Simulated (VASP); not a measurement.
This input was run:

INCAR:
```
ENCUT = 520.000000
SIGMA = 0.010000
EDIFF = 1.00e-07
ALGO = Normal
METAGGA = R2SCAN
PREC = Accurate
IBRION = -1
ISIF = 2
ISMEAR = 0
NBANDS = 11
NELM = 120
NSW = 0
LASPH = .TRUE.
LCHARG = .TRUE.
LELF = .TRUE.
LWAVE = .FALSE.
LREAL = .FALSE.
```

KPOINTS:
```
KPOINTS created by Atomic Simulation Environment
0
Gamma
10 10 10
0 0 0
```

POSCAR:
```
Mg O
 1.0000000000000000
     2.6233491285000001    0.0000000000000000    0.0000000000000000
     0.0000000000000000    2.6233491285000001    0.0000000000000000
     0.0000000000000000    0.0000000000000000    2.6745044364999999
 Mg  O
   1   1
Cartesian
  0.0000000000000000  0.0000000000000000  0.0000000000000000
  1.3116745642500001  1.3116745642500001  1.3372522182500002
```

Run as:
```bash
mpirun -np 1 vasp_std
```

System: MgO, space group P4/mmm (No. 123), 2 atoms in the cell, CsCl type, uniaxial (z) strain +1.9%.

Computed with VASP 6.6.1: DFT, r2SCAN, plane waves, PAW, 10×10×10 k mesh, Gaussian smearing of 0.01 eV.

Predict the main features of the density of states.

There is a gap; over the k points computed it is 3.18 eV (indirect; the smallest direct gap is 4.19 eV). The upper group of valence states starts about 6.6 eV under the valence-band top (which lies at −1.6 eV on this axis), with a gap beneath it; it holds about 6 electrons a cell.

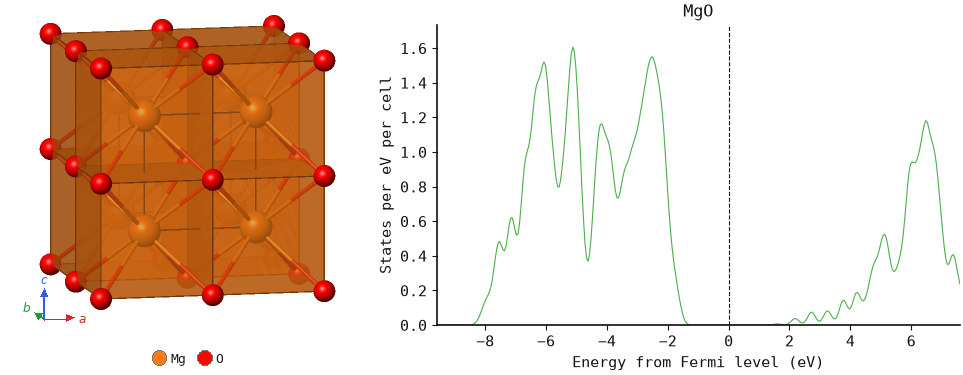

Density of states, beside the structure. Energies are counted from the Fermi level, put mid-gap where there is a gap. The curve is built from the levels of the k mesh with Gaussians 0.3 eV wide, which also blur the band edges.

Time and hardware: the r2SCAN single point behind this (2 atoms in its input) needed 54 s of wall time on one MPI rank of Intel Xeon Platinum 8488C. The host was shared with other jobs, which can slow a run.
